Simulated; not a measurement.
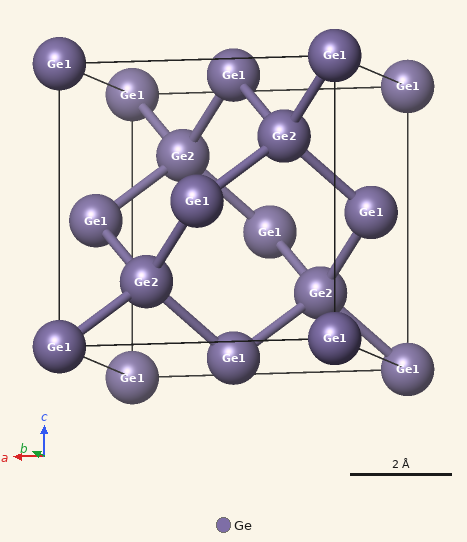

*The structure (ball-and-stick view of the cell 4 times as large as that of the calculation, set on its symmetry axes, seen at an oblique angle; atoms are numbered from 1 in the order of the input). An atom can appear more than once, as a periodic image.*

Near neighbours in the periodic cell (some may lie outside the picture): Ge has 4 Ge at 2.46 Å.

**Single-point calculation of Ge**

System: Ge (Fd-3m, 2 atoms in the cell).
Method: DFT, r2SCAN, plane waves, PAW, no spin polarisation.

The structure was built on a prototype by a generator. The geometry comes from this level: r2SCAN. It belongs to a series of runs on one base structure; here: drawn settings. Figures and captions count atoms from 1; the log counts them from 0 in places.

**Output**
```
Engine: dft, aarch64-unknown-linux-gnu
Pseudopotentials: kind: paw
Pseudopotential: Ge, paw, valence charge 14, recommended cutoff 500 eV (meta_gga), Ge.paw
Functional definition: r2SCAN
  parameter k0 = 0.174
  parameter k1 = 0.065
  parameter a1 = 4.9479
  exchange = r2scan_x(k0 = k0, k1 = k1, a1 = a1)
  correlation = r2scan_c
Crystal: 2 atoms, lattice volume = 45.661 Å³
Basis set: ecut = 500 eV, 1211 PW (Γ), exchange–correlation on 120×120×120 points (64 copies of the dense FFT grid, shifted against one another)
Bands: 18, of which v1, the nominal top of the filled ones, is band 14 counted from 1 (13 counted from 0)
Symmetry: 48 space group operations
Space group: Fd-3m (ITA 227), of the structure as read, at distance tolerance 3.6e-5 Å
k-points: 8 of 64
Non-local potential: Ge, projectors of the file, l = 0: 2, l = 1: 2, l = 2: 3, l = 3: 1
PAW form: soft (Blöchl's): semilocal exchange-correlation on the pseudo side does not see the compensation charge
PAW frozen core: Ge, regenerated for the run's functional (the file was generated under x = pbe(κ = 0.804, μ = 0.2195149727645171), c = pbe(β = 0.06672455060314922))
PAW one-centre angular grid: Ge, 590 points (default); XC on 160 Gauss nodes
Initial density: superposition of atomic densities (neutral atoms: chi_scale 0, normalization atom), corrected by the library's trained network
Initial wavefunctions: pseudopotential atomic-orbital guess
Functional: x = r2scan, c = r2scan; τ floored in thin density (d = 2e-4 eV/Å³)
SCF iter   1: F=—  HF=-8605.558070 eV  |F-HF|=—  |Δ(HF+E_count)|=         —  Δρ=8.05e-3  dr2=1.06e-2  dr2_τ=5.15e-3  ethr=1.77e-3  ⟨swp⟩=6.0  Hψ=662  notcnv=0
preconditioner: auto → none  [insulator: Δε(μ)=0.310 eV  Ē_g=24.310 eV  σ=0.020 eV  W_gap=1.00  n_scr=14 (ndim 8)  ℏωp=29.1 eV  f_vac=0.081  D(μ)=0.00/eV (n_scr^D=0)  ε∞_Penn≈2.4]
SCF iter   2: F=—  HF=-8605.570575 eV  |F-HF|=—  |Δ(HF+E_count)|=   1.25e-2  Δρ=2.43e-3  dr2=1.15e-3  dr2_τ=2.44e-5  ethr=3.79e-5  ⟨swp⟩=2.6  Hψ=359  notcnv=0
SCF iter   3: F=—  HF=-8605.570761 eV  |F-HF|=—  |Δ(HF+E_count)|=   1.86e-4  Δρ=1.55e-3  dr2=3.85e-4  dr2_τ=5.17e-6  ethr=4.11e-6  ⟨swp⟩=2.0  Hψ=224  notcnv=0
SCF iter   4: F=—  HF=-8605.570863 eV  |F-HF|=—  |Δ(HF+E_count)|=   1.02e-4  Δρ=1.89e-4  dr2=4.55e-6  dr2_τ=9.83e-8  ethr=1.38e-6  ⟨swp⟩=1.0  Hψ=144  notcnv=0
SCF iter   5: F=—  HF=-8605.570867 eV  |F-HF|=—  |Δ(HF+E_count)|=   4.71e-6  Δρ=2.45e-5  dr2=6.88e-8  dr2_τ=1.62e-9  ethr=1.63e-8  ⟨swp⟩=2.0  Hψ=256  notcnv=0
SCF iter   6: F=—  HF=-8605.570865 eV  |F-HF|=—  |Δ(HF+E_count)|=   2.37e-6  Δρ=4.03e-6  dr2=6.69e-9  dr2_τ=2.23e-10  ethr=2.46e-10  ⟨swp⟩=3.0  Hψ=261  notcnv=0
SCF iter   7: F=—  HF=-8605.570865 eV  |F-HF|=—  |Δ(HF+E_count)|=   1.08e-9  Δρ=8.53e-7  dr2=2.66e-10  dr2_τ=5.99e-12  ethr=2.39e-11  ⟨swp⟩=2.4  Hψ=172  notcnv=0
SCF iter   8: F=-8605.570865 eV  HF=-8605.570865 eV  |F-HF|=5.46e-12  |Δ(HF+E_count)|=  5.09e-11  Δρ=4.27e-8  dr2=2.93e-13  dr2_τ=9.77e-15  ethr=1.00e-12  ⟨swp⟩=2.0  Hψ=391  notcnv=0
SCF 1 converged in 8 iterations: F = -8605.570865 eV  dr2 = 2.93e-13
  greatest PAW one-centre occupation: 0.998 electrons in one spin orbital (limit 2), on the Ge atom at site 1 (counted from 0), in its partial waves of l = 2
```

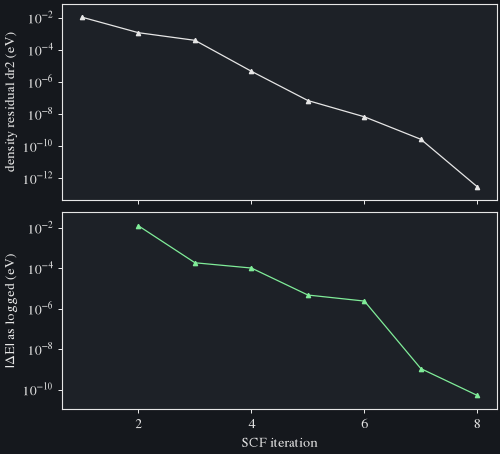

*Convergence of the self-consistent field: density residual dr2 and size of the energy change against the SCF iteration.*

The residual falls at every step.

```
NSCF: frozen V_eff on 8 k-points
NSCF: frozen V_eff on 1 k-points
WARN: output.optics: on 2 of the rows wanted, those up to 10.000 eV, the energy-loss function is not bounded in the bands left out, and is left empty along some axis. In full: what the bands over the 27 summed would add to eps1, eps2 and the energy-loss function is held between a lower and an upper bound (9 Lanczos steps). eps1, eps2 and their loss function (loss_summed_bands) are given on every row as the summed bands alone make them. Along an axis, on a row where the two bounds hold the loss function to about 1 % of the greater of itself and 0.5 % of |1/eps|, its cell (loss_completed) is given, with the completed eps1 and eps2 that it is formed of (a cell that is left empty reads nan in the table and null in the record). The two bounds hold it so along every axis on 199 of the 201 rows up to 10.000 eV; on the other 2, the lowest at 1.100 eV, those cells are left empty along some axis; the steps ended with no row wanted left that a further step could bound, as where the summed bands' own error is too great, or, of a sum inside the cells of its k-points, where these part, or are assumed to part, too far in what the bands left out add (a denser output.optics.nscf_kmesh narrows that). The run works to bound the rows up to 10.000 eV and no higher ones: a peak of the loss function over that energy may be left empty with no warning. To have the run work for it, set output.optics.bands.spectra_wanted_up_to to a higher energy. perfect_screening_sum, loss_f_sum_n_eff and, beside carriers, perfect_screening_limit are those of loss_summed_bands: over the bounded function the two sums would run over rows that are not all bounded, and lack what the bands left out lay past the top of the energy grid. Bounded is said of the bands left out alone, which are those that the basis at basis.ecutwfc holds: it says nothing of that cutoff, of the k-point mesh, of what the sum inside its cells errs by (eps2_relative_error), of the factors of all_electron_strengths, nor of how far the SCF is converged
SCF converged after 8 iterations
Free energy (F): -8605.570865 eV
Harris-Foulkes:  -8605.570865 eV  (|F-HF|=5.46e-12)
Internal energy: -8605.570863 eV  (E = F + TS)
E sigma→0 (E₀):  -8605.570864 eV
Entropy (-TS):   -0.000002 eV (-0.001 meV/atom)
Fermi energy:    8.495334 eV
--- Per-component energies (eV) ---
  E_band       = -318.995288
  E_kinetic    = 222.467962
  E_local      = -4958.421192  (includes V_loc(G=0)·N_el)
  E_nonlocal   = 840.881820
  E_hartree    = 2178.734474
  E_xc         = -138.127821
  E_vxc        = -135.671017  (∫ρ·V_xc dr)
  E_paw        = -4069.343077  (= ΣΔE_a)
  E_vpaw       = -653.302300  (= ΣTr[D̂ρ^β])
  E_aug_tail   = 0.000037  (compensation charges beyond the density's cutoff)
  E_vtau       = 7.580426  (kinetic-family band-sum trace: ∫τ·v_τ [+ j·A + Jᵃ·Aᵃ] dr)
  E_ewald      = -2679.591534
  E_core_change = -2.171532  (= ΣΔE_core)
  E_smearing   = -0.000002  (= −TS)
  E_closure    = 0.000000  (closes the sum)
  Σ components = -8605.570865   (vs F -8605.570865, Δ=0.00e0)
--- Band table (eV; the first three rows and the last of 8) ---
  k-point 0: bands = ["-17.0928", "-17.0928", "-17.0928", "-17.0546", "-17.0546", "-16.8388", "-16.8388", "-16.8388", "-16.8208", "-16.8208", "-4.9297", "8.3008", "8.3008", "8.3008", "8.6712", "11.0144", "11.0144", "11.0144"]
  k-point 1: bands = ["-17.1114", "-17.1114", "-17.0839", "-17.0249", "-17.0249", "-16.8627", "-16.8627", "-16.8491", "-16.8022", "-16.8022", "-4.1562", "3.4855", "7.3796", "7.3796", "9.2243", "12.1507", "12.1507", "14.3533"]
  k-point 2: bands = ["-17.1178", "-17.1178", "-17.0747", "-17.0112", "-17.0112", "-16.8707", "-16.8707", "-16.8599", "-16.7960", "-16.7960", "-2.7549", "0.4788", "6.8304", "6.8304", "8.7335", "12.2886", "12.2886", "15.9400"]
  k-point 7: bands = ["-17.1417", "-17.1417", "-16.9957", "-16.9957", "-16.9433", "-16.9433", "-16.9102", "-16.9102", "-16.7687", "-16.7687", "-0.7727", "-0.7727", "4.2821", "4.2821", "12.9605", "12.9605", "13.3419", "13.3419"]
```

This output came from the following input.

**Input file**
```yaml
crystal:
  lattice:
    - [0.0, 2.8368735121, 2.8368735121]
    - [2.8368735121, 0.0, 2.8368735121]
    - [2.8368735121, 2.8368735121, 0.0]
  atoms:
    - { symbol: Ge, position: [0.0, 0.0, 0.0] }
    - { symbol: Ge, position: [0.25, 0.25, 0.25] }
kpoints:
  mp_grid: { grid: [4, 4, 4] }
hamiltonian:
  xc: r2scan
scf:
  occupations: { method: fermi_dirac, width: 0.02 }
output:
  optics:
    e_range: [0, 10]
    de: 0.05
    sigma: 0.03
    scissors: 0
    scheme: gaussian
    drude_damping: 0.02
    bands: { spectra_wanted_up_to: 10 }
    kdotp_interpolation: "off"
```

Launched with:
```bash
dft run input.yaml --threads 4 --pin off --max-ram 3686MiB --backend cpu --events-out ev --progress --plain --runs-dir out
```

**Key numbers**

- outcome: converged
- space group (tolerance 0.01 Å): Fd-3m (227)
- electrons treated: 28
- free energy: −8605.5709 eV
- Fermi energy: 8.495 eV
- band gap: 0.37 eV
- hardware: 4 threads of Arm Neoverse V2, 24 GiB of memory available, shared host
- wall time: 1.7 s (CPU time 5.1 s)
- peak memory: 0.38 GiB

Settings noted for this run: drawn settings.
